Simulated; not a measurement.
System: NiAs-type CaO, space group P6_3/mmc, 4 atoms in the cell, relaxed with r2SCAN; a = 3.320 Å, c = 5.814 Å (hexagonal axes). Starting point: PBE, built-in PAW set, no spin polarisation, no spin-orbit coupling, 6×6×4 k mesh, 420 eV cutoff, fixed occupations. Many-body step: G0W0 with empty bands 165, screening cutoff 120 eV and frequency treatment contour deformation.

In PBE the smallest gap over these k points is 3.85 eV, with direct gaps of 3.85 eV at Γ, 4.29 eV at M and 5.87 eV at L.

> What does G0W0 give?

Over the k points that were corrected, the smallest gap goes from 3.85 eV in PBE (direct at Γ) to 6.09 eV in G0W0 (direct at Γ), a change of +2.24 eV (+58 %). Counted from the valence top, the lowest empty level moves by +2.24 eV at Γ, +2.33 eV at M and +2.43 eV at L; over the 14 points that were corrected the shifts run from +2.24 to +2.68 eV: a spread of 0.44 eV on a mean of 2.44 eV, so one scissor shift describes this level only roughly. Only two empty levels a point were corrected, so a higher one could drop under them. At K two empty levels change order: the one that is lowest in PBE moves by +2.82 eV. The top filled level also moves against the valence top, by −0.11 eV at K. The quasiparticle weight (renormalisation factor) lies between 0.75 and 0.82 for the top filled and first empty levels.

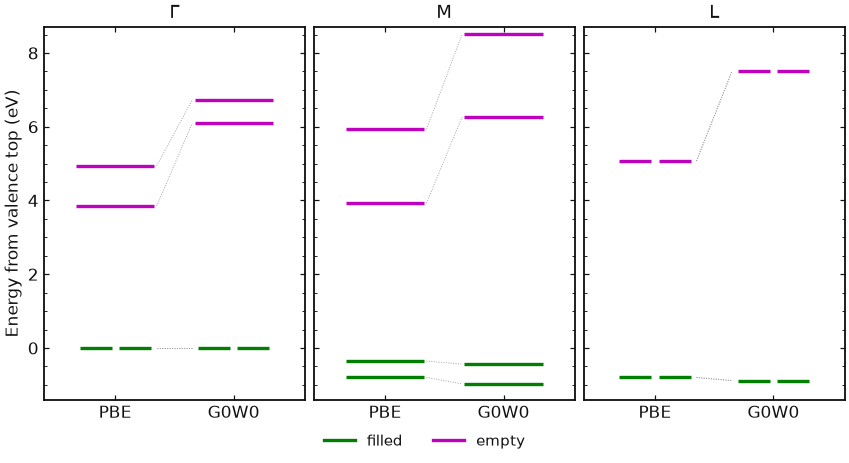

Levels at Γ, M and L in PBE and in G0W0, each set counted from its own valence top.

| k point | PBE direct gap (eV) | G0W0 direct gap (eV) |
| --- | --- | --- |
| Γ | 3.85 | 6.09 |
| M | 4.29 | 6.70 |
| L | 5.87 | 8.39 |

The k mesh is thin for GW. The usual form of CaO is rocksalt. Bands, cutoffs and mesh are finite, so these values aren't at the basis limit.

Timing: the run behind this (4 atoms in its input) took 2.2 min of wall time on 2 threads of Arm Neoverse V1, with a peak memory of 0.44 GiB. Launch command: `dft run input.yaml --threads 2 --pin off --max-ram 2211MiB --backend cpu --events-out ev --progress --plain --runs-dir out`. The host was shared with other jobs. The program was a development build.
